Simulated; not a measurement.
Geometry relaxation of Ru (part 2 of 2)

Continued. System: Ru (P6₃/mmc, 2 atoms in the cell). Method: DFT, r2SCAN, PAW with the program's default frozen-core files, scalar-relativistic, no spin polarisation; cutoff 500 eV, 19×19×10 k-mesh, Fermi–Dirac smearing of 0.08 eV. The structure was built on a prototype by a generator; it need not be a known phase. It belongs to a series of runs on one base structure; here: bulk cell relaxed.

Geometry of the input (Å; fractional positions):
```
2.6844  0.0000  0.0000
-1.3422  2.3248  0.0000
0.0000  0.0000  4.3488
Ru 0.3333  0.6667  0.2500
Ru 0.6667  0.3333  0.7500
```

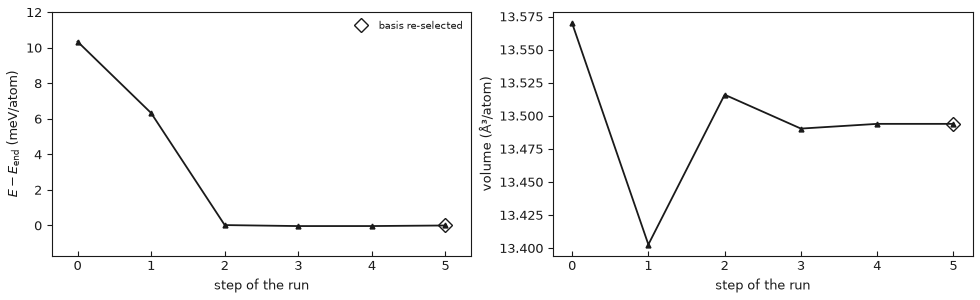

Progress of the relaxation, step by step (the first geometry is step 0 here and step 1 in the log).

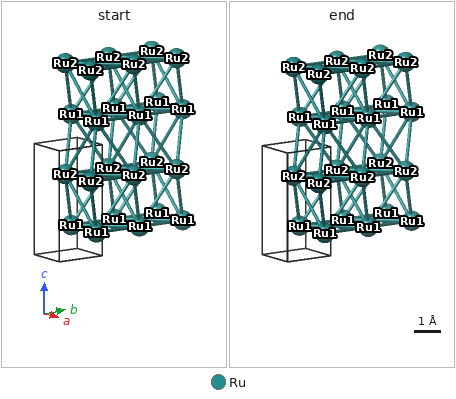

Before (left) and after (right) the relaxation, at one scale (ball-and-stick view of the cell of the calculation, repeated 2 × 3 × 2, seen slightly off an axis). The energy falls by 10.4 meV per atom in 4 geometry steps. All forces vanish by symmetry, so only the cell relaxes. The pressure goes from −2.00 to 0.00 GPa. The atoms keep their places relative to the cell (all moves are under 0.005 Å). The drawn cell changes as follows: a = b 2.684 → 2.703 Å (+0.7 %), c 4.349 → 4.264 Å (−1.9 %); the volume changes by −0.6 %. Among the contacts that change: Ru1–Ru2 2.670 → 2.642 Å, Ru1–Ru1 2.684 → 2.703 Å. The space group stays P6_3/mmc (No. 194). A last SCF at the same geometry on a re-selected plane-wave basis shifts the energy by +0.0 meV per atom. (Atoms are counted from 1 in the order of the input.)

```
basis re-selected at this cell: Δ(F+E_penalty+E_count) = +6.385e-5 eV, ΔP = -0.003 GPa vs the last step (what re-selecting the basis moved, of the pressure what is left beyond the Pulay correction that the steps carried, after the strain that the cell walked since its last selection, with what the two solves' SCF thresholds leave and, on support functions, any second-order correction that the steps lacked; it is no measure of the basis error at this ecutwfc). This SCF's stress stands 1.55e-2 GPa from its target on what of the cell is left free (relax.cell.stress_tol is 5.00e-2 GPa) and its largest allowed force component is 6.48e-17 eV/Å (relax.f_tol is 5.00e-3 eV/Å): within both
SCF converged after 5 iterations
Free energy (F): -11781.428190 eV
Harris-Foulkes:  -11781.428190 eV  (|F-HF|=2.18e-11)
Internal energy: -11781.396510 eV  (E = F + TS)
E sigma→0 (E₀):  -11781.412350 eV
Entropy (-TS):   -0.031680 eV (-15.840 meV/atom)
Fermi energy:    23.579265 eV
--- Per-component energies (eV) ---
  E_band       = -133.106420
  E_kinetic    = 1028.640854
  E_local      = -2500.707168  (includes V_loc(G=0)·N_el)
  E_nonlocal   = 685.601824
  E_hartree    = 803.276416
  E_xc         = -368.663111
  E_vxc        = -534.112834  (∫ρ·V_xc dr)
  E_paw        = -6957.719148  (= ΣΔE_a)
  E_vpaw       = -456.667207  (= ΣTr[D̂ρ^β])
  E_aug_tail   = 0.000200  (compensation charges beyond the density's cutoff)
  E_vtau       = 37.585073  (kinetic-family band-sum trace: ∫τ·v_τ [+ j·A + Jᵃ·Aᵃ] dr)
  E_ewald      = -4471.204465
  E_core_change = -0.621911  (= ΣΔE_core)
  E_smearing   = -0.031680  (= −TS)
  E_closure    = 0.000000  (closes the sum)
  Σ components = -11781.428190   (vs F -11781.428190, Δ=0.00e0)
--- Forces (eV/Å), atoms counted from 1 ---
  atom   1  Ru     0.00000000     0.00000000     0.00000000
  atom   2  Ru    -0.00000000    -0.00000000    -0.00000000
  max |Σ_I F_I| component: 4.63e-18 eV/Å
--- Stress (GPa, compression-positive) ---
        0.001959      -0.000000       0.000000
       -0.000000       0.001959       0.000000
        0.000000       0.000000      -0.015460
  P = ⅓ Tr σ = -0.0038 GPa (-0.038 kbar)
--- Band table (eV; the first three rows and the last of 240) ---
  k-point 0: bands = ["-51.7852", "-51.5530", "-21.5352", "-20.5157", "-20.5157", "-20.3271", "-20.3271", "-20.2747", "15.2068", "17.0393", "20.8405", "20.8405", "21.0593", "21.5558", "21.5558", "22.0657", "22.0657", "24.8079", "24.8079", "24.9666", "34.5238", "38.9877", "41.5981", "42.2516"]
  k-point 1: bands = ["-51.7797", "-51.5587", "-21.5058", "-20.5111", "-20.5111", "-20.3318", "-20.3318", "-20.3071", "15.3258", "17.0803", "20.7635", "20.7635", "20.9990", "21.4843", "21.4843", "22.2364", "22.2364", "24.5701", "24.8160", "24.8160", "35.0387", "38.7330", "41.9131", "42.0896"]
  k-point 2: bands = ["-51.7634", "-51.5755", "-21.4200", "-20.4978", "-20.4978", "-20.4008", "-20.3453", "-20.3453", "15.6690", "17.1907", "20.6300", "20.6300", "20.8384", "21.2984", "21.2984", "22.6418", "22.6418", "23.6039", "24.8082", "24.8082", "36.3531", "38.3424", "41.1488", "43.0881"]
  k-point 239: bands = ["-51.5382", "-51.5382", "-21.2760", "-21.2760", "-20.9698", "-20.9698", "-20.4904", "-20.4904", "18.5492", "18.5492", "19.3019", "19.3019", "20.6889", "20.6889", "22.3207", "22.3207", "24.8810", "24.8810", "32.1155", "32.1155", "35.0270", "35.0270", "35.7781", "35.7781"]
--- Relaxed structure (5 steps of the walk, 5 accepted, 1 SCFs on fresh bases) ---
  F+E_penalty+E_count = -11781.42818970 eV   max|allowed force component| = 6.476e-17 eV/Å   (the final SCF, on the basis selected at the relaxed cell)
  cell:  # Å, volume = 26.9878 Å³
    - [2.7033707467484906, -7.340302960159623e-33, -9.175378700199528e-34]
    - [-1.3516853733742453, 2.3411877425319014, 1.0050640692654126e-33]
    - [-1.4864113494365184e-33, 1.0219078027376063e-33, 4.264082115083769]
  atoms:
    - { symbol: Ru, position: [0.3333333333333333, 0.6666666666666666, 0.25] }
    - { symbol: Ru, position: [0.6666666666666666, 0.3333333333333333, 0.7500000000000001] }
```

File v_z.tsv
```
# z_ang	v_es[eV]	v_tot[eV]
# format = dft-planar-average/11
# xc	r2scan
# density_cutoff_ev	2000
# datasets	Ru=:simpson_from_first_knot:soft:shift=0
# lattice	2.703370747	-0.000000000	-0.000000000
# lattice	-1.351685373	2.341187743	0.000000000
# lattice	-0.000000000	0.000000000	4.264082115
# sites	2
# site	44	-0.000000000	1.560791828	1.066020529
# site	44	1.351685373	0.780395914	3.198061586
0.000000	2.166646e1	9.582841e0
0.133253	2.099377e1	8.705554e0
0.266505	1.865518e1	5.635815e0
0.399758	1.455641e1	4.889639e-1
0.533010	9.326855e0	-6.014791e0
0.666263	3.919962e0	-1.264600e1
0.799515	-7.349448e-1	-1.811612e1
0.932768	-3.886420e0	-2.172978e1
1.066021	-5.002922e0	-2.296490e1
1.199273	-3.886420e0	-2.172978e1
1.332526	-7.349448e-1	-1.811612e1
1.465778	3.919962e0	-1.264600e1
1.599031	9.326855e0	-6.014791e0
1.732283	1.455641e1	4.889639e-1
1.865536	1.865518e1	5.635815e0
1.998788	2.099377e1	8.705554e0
2.132041	2.166646e1	9.582841e0
2.265294	2.099377e1	8.705554e0
2.398546	1.865518e1	5.635815e0
2.531799	1.455641e1	4.889639e-1
2.665051	9.326855e0	-6.014791e0
2.798304	3.919962e0	-1.264600e1
2.931556	-7.349448e-1	-1.811612e1
3.064809	-3.886420e0	-2.172978e1
3.198062	-5.002922e0	-2.296490e1
3.331314	-3.886420e0	-2.172978e1
3.464567	-7.349448e-1	-1.811612e1
3.597819	3.919962e0	-1.264600e1
3.731072	9.326855e0	-6.014791e0
3.864324	1.455641e1	4.889639e-1
3.997577	1.865518e1	5.635815e0
4.130830	2.099377e1	8.705554e0
```

Trajectory as extended XYZ (Å, eV, eV/Å), 6 frames, from step=1 to step=6
```
2
Lattice="2.6844 0.0000 0.0000 -1.3422 2.3248 0.0000 0.0000 0.0000 4.3488" Properties=species:S:1:pos:R:3:forces:R:3 step=1 energy=-11781.40749 pressure_GPa=-2.00
Ru    0.0000    1.5499    1.0872    0.0000   0.0000   0.0000
Ru    1.3422    0.7749    3.2616    0.0000   0.0000   0.0000
2
Lattice="2.7154 0.0000 0.0000 -1.3577 2.3516 0.0000 0.0000 0.0000 4.1978" Properties=species:S:1:pos:R:3:forces:R:3 step=2 energy=-11781.41553 pressure_GPa=2.82
Ru    0.0000    1.5677    1.0494    0.0000   0.0000   0.0000
Ru    1.3577    0.7839    3.1483    0.0000   0.0000   0.0000
2
Lattice="2.7045 0.0000 0.0000 -1.3523 2.3422 0.0000 0.0000 0.0000 4.2674" Properties=species:S:1:pos:R:3:forces:R:3 step=3 energy=-11781.42814 pressure_GPa=-0.56
Ru    0.0000    1.5615    1.0669    0.0000   0.0000   0.0000
Ru    1.3523    0.7807    3.2006    0.0000   0.0000   0.0000
2
Lattice="2.7030 0.0000 0.0000 -1.3515 2.3409 0.0000 0.0000 0.0000 4.2640" Properties=species:S:1:pos:R:3:forces:R:3 step=4 energy=-11781.42826 pressure_GPa=0.09
Ru    0.0000    1.5606    1.0660    0.0000   0.0000   0.0000
Ru    1.3515    0.7803    3.1980    0.0000   0.0000   0.0000
2
Lattice="2.7034 0.0000 0.0000 -1.3517 2.3412 0.0000 0.0000 0.0000 4.2641" Properties=species:S:1:pos:R:3:forces:R:3 step=5 energy=-11781.42825 pressure_GPa=-0.00
Ru    0.0000    1.5608    1.0660    0.0000   0.0000   0.0000
Ru    1.3517    0.7804    3.1981    0.0000   0.0000   0.0000
2
Lattice="2.7034 0.0000 0.0000 -1.3517 2.3412 0.0000 0.0000 0.0000 4.2641" Properties=species:S:1:pos:R:3:forces:R:3 step=6 energy=-11781.42819 pressure_GPa=-0.00
Ru    0.0000    1.5608    1.0660    0.0000   0.0000   0.0000
Ru    1.3517    0.7804    3.1981    0.0000   0.0000   0.0000
```

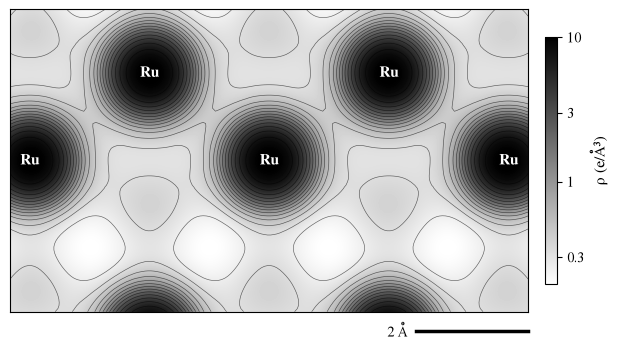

Valence charge density (pseudo) on the (110) plane of the conventional cell. Ru–Ru (2.64 Å): ρ at the midpoint is about 0.43 e/Å³. Away from the nuclei the density in this plane falls to 0.19 e/Å³ at its lowest. The plotted fields are those of the smooth pseudo-waves, so they aren't physical inside the PAW spheres.

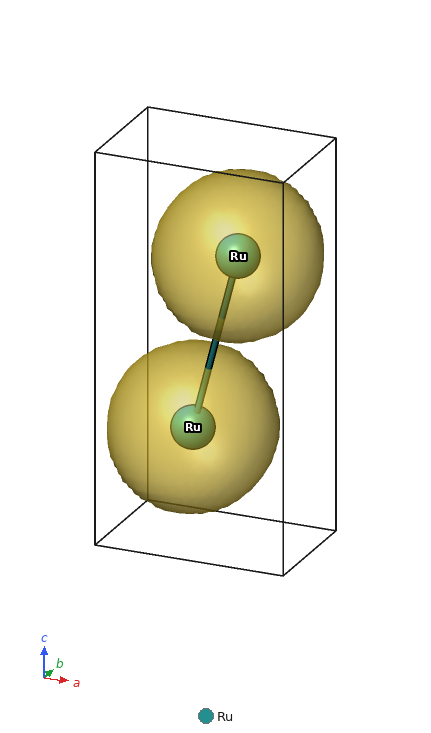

Isosurface of the valence electron density at 1 e/Å³ (yellow), seen slightly off an axis. Sticks mark near contacts. The outline is the cell set on symmetry axes. At this value the density breaks into separate islands; it holds about 75 % of the electrons treated as valence (semicore included). It is pinched off along the Ru–Ru (2.64 Å) and Ru–Ru (2.70 Å) contacts. On the grid the lowest density along these lines, outside the cores, is 0.43 e/Å³ (Ru–Ru, 2.64 Å) and 0.39 e/Å³ (Ru–Ru, 2.70 Å).

Time and hardware: the run behind this (2 atoms in its input) needed 37 s of wall time on 2 threads of Arm Neoverse V2, with a peak memory of 0.52 GiB. Command: `dft run input.yaml --threads 2 --pin off --max-ram 4096MiB --backend cpu --events-out ev --progress --plain --runs-dir out`. The host was shared with other jobs. The program was a development build.
